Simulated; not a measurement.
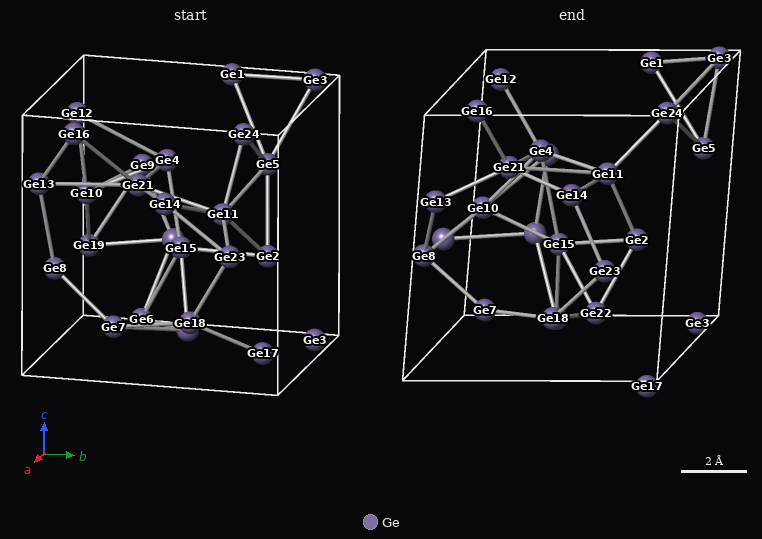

The structure of an amorphous cell of composition Ge (coarse preliminary run) before (left) and after (right) a relaxation, at one scale.

A ball-and-stick model of the cell of the calculation, reduced to other axes, seen slightly off an axis. Lengths and directions refer to the drawn axes.

Case: the quenched liquid.

Theory: DFT PBE, scalar-relativistic, plane waves, PAW. (plane-wave cutoff 420 eV; k-point mesh 2 × 2 × 2; occupations gaussian; smearing width 0.1 eV; mesh shifted by (0.5, 0.5, 0.5); no spin polarisation; cell and atoms relaxed; force threshold 0.04 eV/Å; at most 70 steps)

Describe what moved and what it gained.

The run was cut off at its time limit before the relaxation converged, so the last structure is only a point on the way. Over 25 accepted moves (27 points after the start) the energy falls by 128 meV per atom. Largest force component: 0.92 eV/Å at the start, 0.34 eV/Å at the end. Pressure: 0.61 GPa at the start and −0.16 GPa at the end. The line search rejected the trial steps at points 14, 22 of the run, counted from 0. The largest move relative to the cell is that of a Ge atom, 1.49 Å along [−3 3 −1]. The volume changes by +1.3 %, with a 7.886 → 7.910 Å (+0.3 %), b 8.102 → 8.065 Å (−0.5 %), c 8.265 → 8.461 Å (+2.4 %), α 91.4° → 82.6°, β 90.6° → 92.9°, γ 91.2° → 91.3°. Some distances before and after: Ge–Ge 4.414 → 2.659 Å, Ge–Ge 3.058 → 4.709 Å, Ge–Ge 2.509 → 4.149 Å, Ge–Ge 4.417 → 2.902 Å. New near contacts form: Ge–Ge (3.22 → 2.61 Å), Ge–Ge (3.56 → 2.60 Å), Ge–Ge (3.65 → 2.60 Å). Bond angles that change, for instance: Ge–Ge–Ge 80.6° → 136.8°, Ge–Ge–Ge 151.5° → 101.7°, Ge–Ge–Ge 104.6° → 152.9°. The run took 9.3 min on 2 threads of AMD EPYC 9R14 (Zen 4) (shared host), peak memory 1.5 GiB.

Limits of the set-up: the periodic images lie only 7.9 Å apart, so the values are limited by the cell's size.
